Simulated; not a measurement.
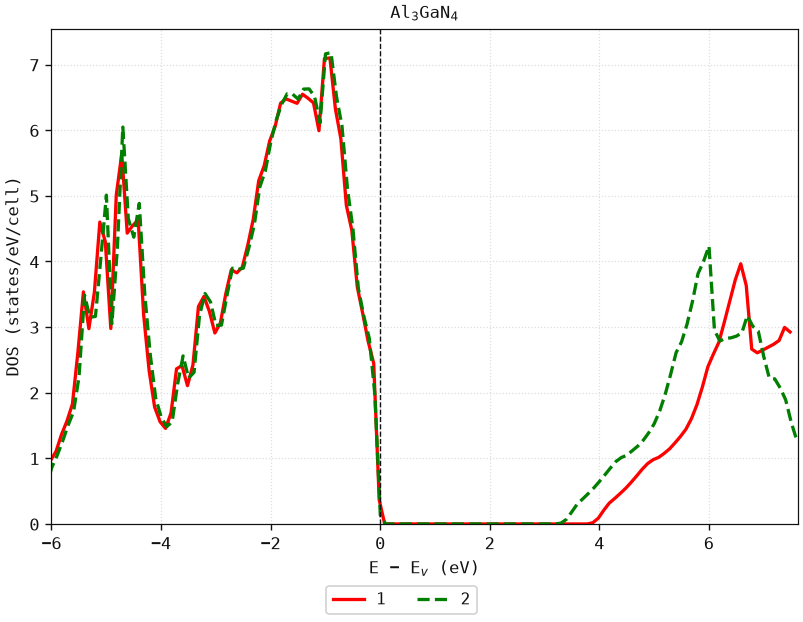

Total densities of states of Al$_{3}$GaN$_{4}$, space group P-4m2, 8 atoms in the cell, by two methods on the same cell. Each is counted from its own valence-band top.

Which curve is which? The methods: PBE, r2SCAN.

Answer. 1 is r2SCAN; 2 is PBE. r2SCAN gives a gap of 3.77 eV and PBE gives a gap of 3.21 eV.

Settings. r2SCAN: DFT r2SCAN, scalar-relativistic, plane waves, PAW, no spin polarisation, 8×8×4 k mesh, 500 eV cutoff, Gaussian smearing of 0.02 eV. PBE: DFT PBE, scalar-relativistic, plane waves, PAW, no spin polarisation, 8×8×4 k mesh, 420 eV cutoff.

The structure is an invented one, so it need not be a known or stable phase.

Run times: of two timed runs behind this (inputs of 8 atoms), the shorter took 22 s of wall time and the longer 31 s, on 4 threads of AMD EPYC 9R45 (Zen 5). The hosts were shared, and the program was a development build.
